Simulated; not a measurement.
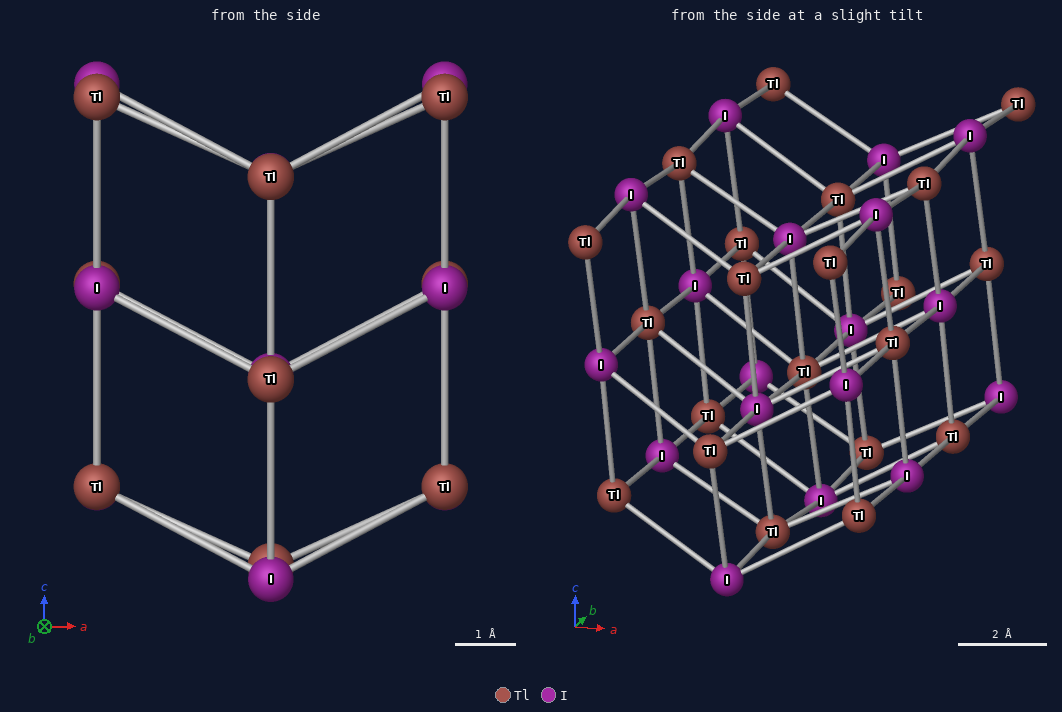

A ball-and-stick picture of a periodic slab, seen from the side and from the side at a slight tilt. The surface normal points up in side views; the vacuum is left out. 1×2 cells are drawn in the plane, with atoms at the edges repeated.

The cell holds 6 Tl, 6 I. The slab was cut from bulk TlI (Pm-3m).

> Which atoms form the outer planes?

The top face ends in I and Tl, the bottom face in I and Tl. The two faces are alike.

> How far apart are the outermost atoms along the normal?

About 8 Å from the lowest to the highest atom.

> Go down through the slab and list the planes.

Six planes: TlI / TlI / TlI / TlI / TlI / TlI.

> Which (hkl) is this?

(2 1 1).

Calculation details: unnamed code, DFT PBEsol, scalar-relativistic, plane waves, PAW; plane-wave cutoff 420 eV, a 5×4×1 sampling of the Brillouin zone, Gaussian smearing of 0.05 eV, no spin polarisation.

> State the positions of the band edges relative to the top vacuum level.

The valence edge lies 5.42 eV below it (ionisation potential) and the conduction edge 3.65 eV (electron affinity). These are Kohn-Sham band edges, only estimates of the true removal and addition energies, and on cut faces they can belong to dangling-bond states in place of the bulk bands.

Its origin is a structure type filled with these elements by a generator (whether the compound takes this form wasn't checked); a slab was cut from it. The atoms were relaxed in a fixed cell with the program, DFT PBEsol, scalar-relativistic, plane waves, PAW.

The PBEsol relaxation behind this (12 atoms in its input) took 3.9 min of wall time on 4 threads of Arm Neoverse V2, with a peak memory of 2.4 GiB. Launch command: `dft run input.yaml --threads 4 --pin off --max-ram 10240MiB --backend cpu --events-out ev --progress --plain --runs-dir out`. The host was shared, so the time is rough. The program was a development build.
